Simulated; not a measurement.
Pt (P6_3/mmc, No. 194): the geometry relaxed with DFT PBEsol, scalar-relativistic, plane waves, PAW; the starting structure was generated, so it need not be a known form of this composition.

```cif
data_structure
_symmetry_space_group_name_H-M 'P 1'
_symmetry_Int_Tables_number 1
_cell_length_a 2.7497
_cell_length_b 2.7497
_cell_length_c 9.2094
_cell_angle_alpha 90.000
_cell_angle_beta 90.000
_cell_angle_gamma 120.000
_cell_volume 60.30
loop_
_atom_site_label
_atom_site_type_symbol
_atom_site_fract_x
_atom_site_fract_y
_atom_site_fract_z
_atom_site_occupancy
Pt1 Pt 0.00000 0.00000 0.00000 1
Pt2 Pt 0.00000 0.00000 0.50000 1
Pt3 Pt 0.33333 0.66667 0.75000 1
Pt4 Pt 0.66667 0.33333 0.25000 1
```

**What will a HAADF-like image along [201] show? Simulated incoherent Z contrast: every atom adds Z^1.7 spread by a probe of 0.50 Å full width; channelling and multiple scattering are left out.**

The columns repeat on a centred rectangular net of 2.36 × 4.76 Å (plane group c2mm). The brightest columns hold 2 Pt per repeat; in falling brightness follow 1 Pt (about 50 %). Brightness is counted from the darkest point of the image. The closest visible columns (Pt and Pt) are 0.79 Å apart in projection. Along the beam the structure repeats every 10.73 Å (by the cell; the image doesn't show it).

| column | atoms along the beam per repeat | peak brightness |
| --- | --- | --- |
| Pt | 2 Pt | 100 % |
| Pt | 1 Pt | 50 % |

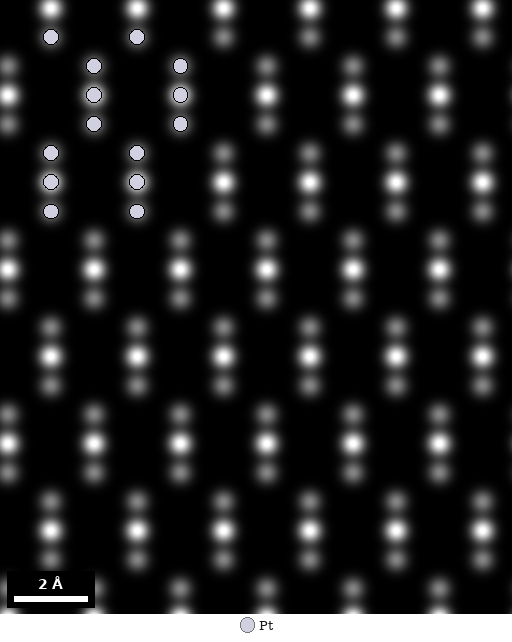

The simulated image, with the columns of the model marked in one corner.

Run time: the PBEsol cell relaxation behind this (4 atoms in its input) took 51 s (wall time) on one thread (processor not recorded). The program was a development build.
